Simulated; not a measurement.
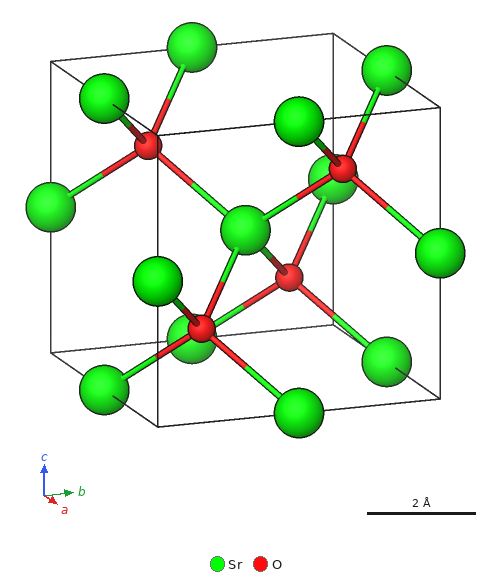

Normal modes of solid SrO (a generated structure), at the zone centre. A ball-and-stick model of the conventional cell (4 times the calculation's cell), seen slightly off an axis. Lengths and directions refer to the drawn axes.

Level of theory: DFT PBE, scalar-relativistic, plane waves, PAW. Settings: plane-wave cutoff 420 eV; k-point mesh 8 × 8 × 8; occupations fixed; no spin polarisation.

Frequencies are those without the non-analytic (LO–TO) term.

Question: Give the spectrum at this point.

Answer: The calculation's cell holds 2 atoms, so there are 3 optical modes, in 1 level. The optical modes span T₂. No level is unstable.

```csv
level,symmetry,frequency (cm⁻¹),activity
1,T₂,308,infrared- and Raman-active
```

The displacement patterns (one member of each degenerate set):

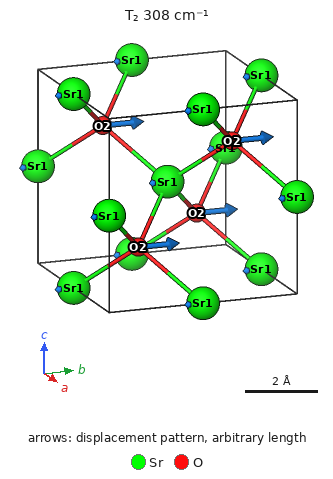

The PBE phonon run behind this needed 3.4 min (wall time) on one thread of Arm Neoverse V2, with a peak memory of 0.86 GiB. The host was shared, so the time is rough. The program was a development build.
